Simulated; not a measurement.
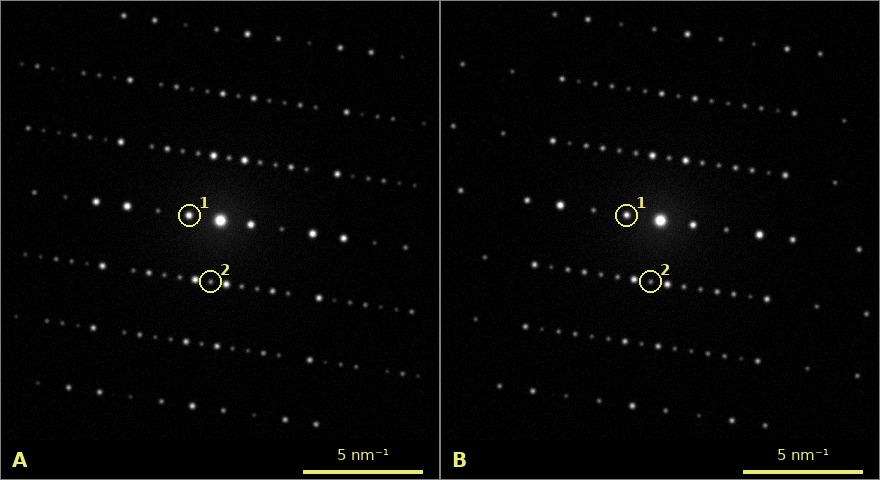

Kinematic electron diffraction patterns (200 kV, B = 0.5 Å², same scale) along [010] of the run's own cell, for the start and the end of one relaxation of FeCl3 with DFT PBE, scalar-relativistic, plane waves, PAW. k mesh 12×12×4. The start is a generated model structure, and the relaxation ends in the nearest stationary point of its symmetry, not necessarily the ground state. Spot 1 is 0 0 -2 and spot 2 is -1 0 0 in both.

Start structure:

```yaml
crystal:
  lattice:
    - [4.38812, 0.00000, 0.00000]
    - [-2.19406, 3.80023, 0.00000]
    - [0.00000, 0.00000, 14.18231]
  atoms:
    - { symbol: Fe, position: [0.33333, 0.66667, 0.25000] }
    - { symbol: Fe, position: [0.66667, 0.33333, 0.75000] }
    - { symbol: Cl, position: [0.00000, 0.00000, 0.25000] }
    - { symbol: Cl, position: [0.00000, 0.00000, 0.75000] }
    - { symbol: Cl, position: [0.33333, 0.66667, 0.40157] }
    - { symbol: Cl, position: [0.66667, 0.33333, 0.90157] }
    - { symbol: Cl, position: [0.33333, 0.66667, 0.09843] }
    - { symbol: Cl, position: [0.66667, 0.33333, 0.59843] }
```

**Which pattern belongs to the start structure, and which to the relaxed one?**

B is the start: its cell gives d(1) = 7.091 Å, d(2) = 3.800 Å and an angle of 90.0°. A is the relaxed structure, with d(1) = 7.611 Å (+7.3 %), d(2) = 3.798 Å (-0.1 %) and 90.0°.

**Name reflections whose intensity changes strongly on relaxation.**

1 0 9 comes into sight; 0 0 8 goes from 26 to 64 % of the strongest spot.

**What did the relaxation do to the structure and the energy?**

The volume changed by +7.2 % to 31.68 Å³ an atom; with the mean shift removed, the atoms moved by up to 0.15 Å relative to the cell; the space group stayed P6_3/mmc (No. 194); the free energy fell by 2.5 meV an atom. Relaxed cell: a = 4.385 Å, b = 4.385 Å, c = 15.221 Å, α = 90.00°, β = 90.00°, γ = 120.00°.

The PBE cell relaxation behind this (8 atoms in its input) needed 9.2 min (wall time) on one thread of Intel Xeon 6975P-C (Granite Rapids), with a peak memory of 1.2 GiB. Command: `dft run input.yaml --threads 1 --pin off --max-ram 2560MiB --backend cpu --events-out ev --progress --plain --runs-dir out`. The host was shared, so the time is rough. The program was a development build.
